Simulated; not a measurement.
**AlIn3Sb4: density, localisation and related maps**

```xyz
24
Lattice="4.5688 0.0000 0.0000 -2.2844 3.9567 0.0000 0.0000 0.0000 44.7523" Properties=species:S:1:pos:R:3 pbc="T T T"
Al    2.2844    1.3189   14.9124
Al    0.0000    2.6378   29.8301
Al    0.0000    0.0000   44.7474
In    0.0000    0.0000   11.2758
In    2.2844    1.3189   26.1935
In    0.0000    2.6378   41.1108
In    0.0000    2.6378    7.4607
In    0.0000    0.0000   22.3779
In    2.2844    1.3189   37.2952
In    2.2844    1.3189    3.6513
In    0.0000    2.6378   18.5686
In    0.0000    0.0000   33.4863
Sb    0.0000    0.0000   14.1207
Sb    2.2844    1.3189   29.0380
Sb    0.0000    2.6378   43.9557
Sb    0.0000    2.6378   10.2912
Sb    0.0000    0.0000   25.2085
Sb    2.2844    1.3189   40.1258
Sb    2.2844    1.3189    6.4797
Sb    0.0000    2.6378   21.3970
Sb    0.0000    0.0000   36.3142
Sb    0.0000    0.0000    2.6663
Sb    2.2844    1.3189   17.5836
Sb    0.0000    2.6378   32.5009
```

Space group R3m; started from the ordered alloy on zincblende lattice prototype, which need not be the ambient phase.

Level of theory: DFT, r2SCAN, plane waves, PAW.

Core electrons are frozen (PAW), and the valence fields are smoothed inside the atomic spheres.

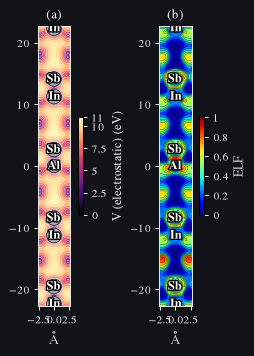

Figure 1. (a) electrostatic potential (local pseudopotential plus Hartree) felt by an electron; (b) electron localisation function on the (010) plane of the conventional cell. Grey discs cover the atomic cores in the potential map.

**What does the map show?**

The plane passes through Al, In and Sb nuclei.
Al–Sb (2.67 Å): the ELF is about 0.85 at the midpoint.
In–Sb (2.83 Å): the ELF peaks at about 0.70 between the atoms.
Outside the cores the potential energy rises away from the atoms and is highest about 2.7 Å from the nearest atoms; its zero is arbitrary.

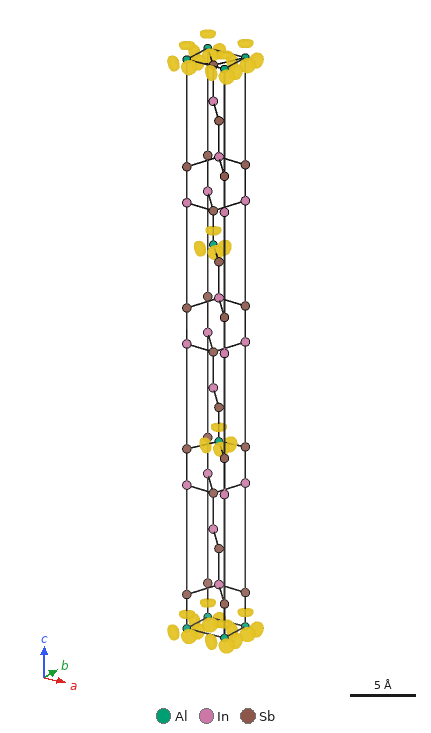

Figure 2. Isosurface of the ELF at 0.8 (yellow), seen slightly off an axis. Core shells and regions of very low density are left out. Sticks mark near contacts.

**What do the ELF domains correspond to?**

At this value the surface marks out twelve regions between bonded Al–Sb atoms (shared pairs), counted in one cell of 24 atoms. Regions shared between cells count once.


 In–Sb (2.81 Å): the ELF peaks at about 0.70 between the atoms.

**Does the calculation give a band gap?**

It is gapped, with a Kohn–Sham gap of 0.40 eV on the k-point mesh, an upper bound to the gap of this method.

Time and hardware: the r2SCAN relaxation behind this (8 atoms in its input) took 5.7 min of wall time on 4 threads of Arm Neoverse N1, with a peak memory of 1.5 GiB. Command: `dft run input.yaml --threads 4 --pin off --max-ram 6451MiB --backend cpu --events-out ev --progress --plain --runs-dir out`. The host was shared, so the time is rough. The program was a development build.
